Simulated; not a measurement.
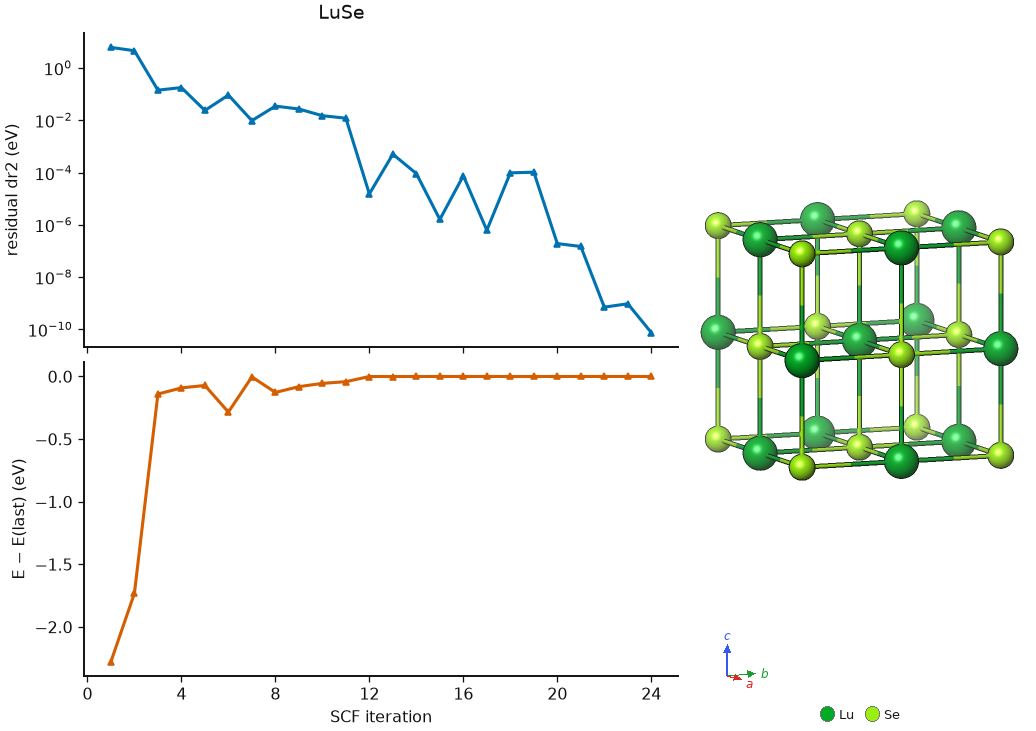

Beside the plot: the structure in its conventional cell.

The plot shows the SCF iterations of a calculation: density residual dr2, Harris–Foulkes energy less its last value.

LuSe (2 atoms in the cell), run with an electronic-structure code.

```
crystal:
  lattice:
    - [0.0, 2.8172856179, 2.8172856179]
    - [2.8172856179, 0.0, 2.8172856179]
    - [2.8172856179, 2.8172856179, 0.0]
  atoms:
    - { symbol: Lu, position: [0.5, 0.5, 0.5] }
    - { symbol: Se, position: [0.0, 0.0, 0.0] }
basis:
  ecutwfc: 420
  ecutrho_ratio: 4
kpoints:
  mp_grid: { grid: [10, 10, 10] }
hamiltonian:
  xc: pbe
scf:
  occupations: { method: gaussian, width: 0.05 }
  mixing: { algorithm: broyden, beta: 0.05 }
output:
  forces: true
  stress: true
  write_density: true
  write_potential: true
  elf: true
  volumetric_format: npy
magnetization:
  noncollinear: true
  spin_orbit: true
```

Run as:
```bash
dft run input.yaml --threads 4 --pin off --max-ram 8192MiB --backend cpu --events-out ev --progress --plain --runs-dir out
```

**Did the calculation converge?**

Converged, in 24 iterations. The residual falls unevenly and jumps up by a factor of two or more 5 times on the way down, most sharply at step 18 (by a factor of about 200).
